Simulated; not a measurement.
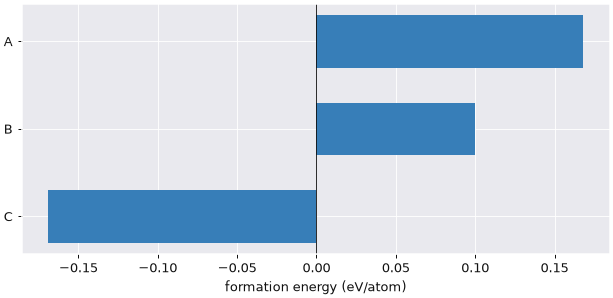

Plotted: formation energy of each starting structure type for Ti₂Co. The labels are replaced by letters. In alphabetical order the cases are: Cu2Sb type; ThCu2 type; rutile type.

How it was computed, with an electronic-structure code: a formula put on the sites of a structure type, uncorrected energy per atom over the elements' standard states (H N O F Cl as gases), plane-wave PAW DFT, cell and atoms relaxed at 0 K and 0 GPa, spin start parallel or as listed, metals to 4 meV/atom. Level: PBE, no spin polarisation.

```tsv
setting	value
wave cutoff	420 eV
```

The names give the starting types; a cell can relax into another structure.

**Which letter stands for which starting structure type?**

A: rutile type (0.168 eV/atom); B: ThCu2 type (0.100 eV/atom); C: Cu2Sb type (−0.169 eV/atom).

Caveats: no spin polarisation, a magnetic state may lie lower.

Timing: 3 timed runs behind this (PBE cell relaxation; inputs of 3 to 6 atoms) needed 47 s to 3.4 min of wall time each, on one thread of Arm Neoverse V1 or Arm Neoverse V2. The hosts were shared, and the program was a development build.
